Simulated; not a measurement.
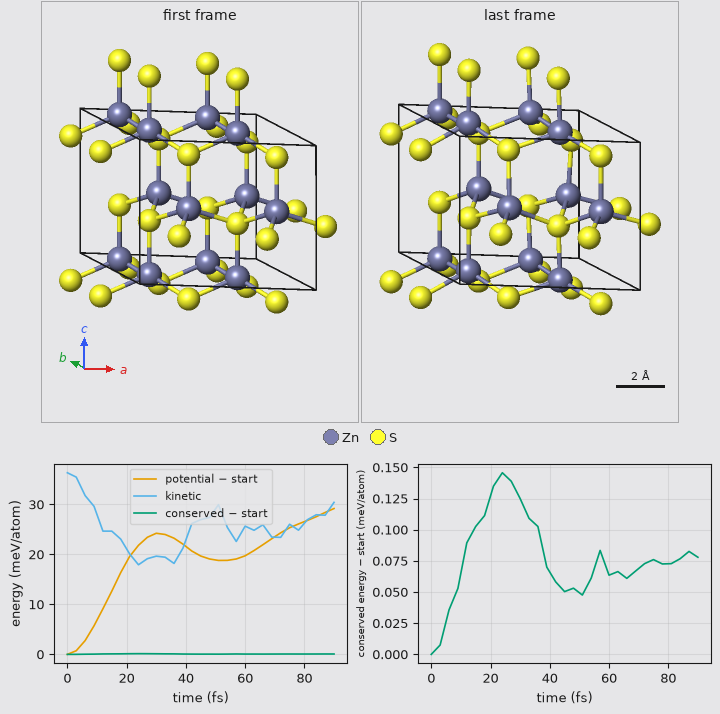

Molecular dynamics of a 16-atom cell of ZnS (built on the wurtzite type), 90 fs long. Style: ball-and-stick. Shown: the simulation cell, slightly off an axis. Bonds to atoms that aren't drawn are left out.

All numbers below come from an electronic-structure code, DFT, PBE, plane waves, PAW. Settings: plane-wave cutoff 420 eV; k-point mesh 3 × 3 × 2; Fermi-Dirac smearing 0.026 eV; Langevin thermostat and barostat (NPT); set temperature 300 K; time step 3 fs.

Check the integration.

The conserved quantity stays between 0 and 0.15 meV per atom of its start. A straight-line fit has a slope that amounts to +0.00045 meV per atom over 90 fs (under 0.1 % of the mean kinetic energy), its mean offset in the second half is 0.3 %, and the ripple about the line is 0.7 % of the kinetic energy's fluctuation. With a drift under 2 % and a ripple under 7 %, the integration is accurate. The mean temperature in the second half is 203 K (standard deviation 17 K). That is still far from the set 300 K: the thermostat hasn't settled it within this run. The potential energy still changes at the end, so equilibrium isn't shown. The potential energy in the second half lies on average 23.1 meV per atom above the first frame. The mean pressure there is −1.4 GPa. The volume ends +7.1 % from the start.

Cost: 4.4 min on 4 threads of Arm Neoverse V1, with other jobs on the host, peak memory 1.1 GiB.
